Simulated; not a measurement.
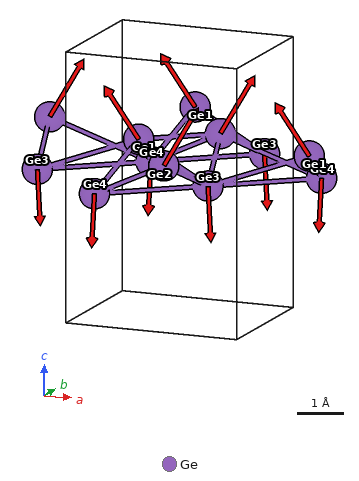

A relaxation of crystalline Ge (built on the random type) (coarse preliminary run). The starting structure is drawn; red arrows show the displacements (the part carried along by the change of the cell is left out), magnified 2 times.

A ball-and-stick model of the cell of the calculation, seen slightly off an axis.

Case: random cell with space group Cmm2 (No. 35).

The calculation used an electronic-structure code, DFT PBE, scalar-relativistic, plane waves, PAW.

Input file:
```yaml
crystal:
  lattice:
    - [2.7132020757, -3.424832296, 0.0]
    - [2.7132020757, 3.424832296, 0.0]
    - [0.0, 0.0, 6.1023621443]
  atoms:
    - { symbol: Ge, position: [0.32009, 0.32009, 0.66004] }
    - { symbol: Ge, position: [0.67991, 0.67991, 0.66004] }
    - { symbol: Ge, position: [0.75, 0.25, 0.52207] }
    - { symbol: Ge, position: [0.25, 0.75, 0.52207] }
basis:
  ecutwfc: 420
kpoints:
  mp_grid: { grid: [4, 4, 4] }
hamiltonian:
  xc: pbe
scf:
  occupations: { method: gaussian, width: 0.1 }
  lower_state_search: "off"
output:
  forces: true
  stress: true
  eigenvalues: true
relax:
  adjacent_minimum: "off"
  f_tol: 0.04
  max_steps: 70
  cell: { stress_tol: 0.4 }
```

Describe the change and its energy.

Answer. The largest moves relative to the cell, 0.76 Å, are those of Ge1 and Ge2. Ge2 goes along [1 1 3]. The volume changes by −31.5 %, with a = b 4.369 → 4.763 Å (+9.0 %), c 6.102 → 3.522 Å (−42.3 %), γ 103.2° → 103.7°. Among the contacts that change: Ge1–Ge3 5.798 → 2.905 Å, Ge1–Ge3 (another image) 5.618 → 3.021 Å, Ge1–Ge2 1.953 → 2.952 Å, Ge1–Ge3 (another image) 2.143 → 3.020 Å. Among the angles between lasting bonds that change: Ge1–Ge3–Ge2 84.6° → 60.6°, Ge2–Ge1–Ge3 132.3° → 120.3°, Ge1–Ge3–Ge4 132.3° → 122.7°. The space group (tolerance 0.01 Å) goes from Cmm2 (No. 35) to Cmmm (No. 65). The energy falls by 1933 meV per atom in 19 accepted moves (22 points after the start). The largest force component goes from 14 to 0.0066 eV/Å. The pressure goes from 35.39 to 0.15 GPa. The line search rejected the trial steps at points 15, 17 of the run, counted from 0. The SCF was repeated once at an unchanged geometry on a basis and grid sized afresh for the cell, which shifted the energy by 0.8 meV per atom at most. The run took roughly 2.9 core-minutes on a shared host.
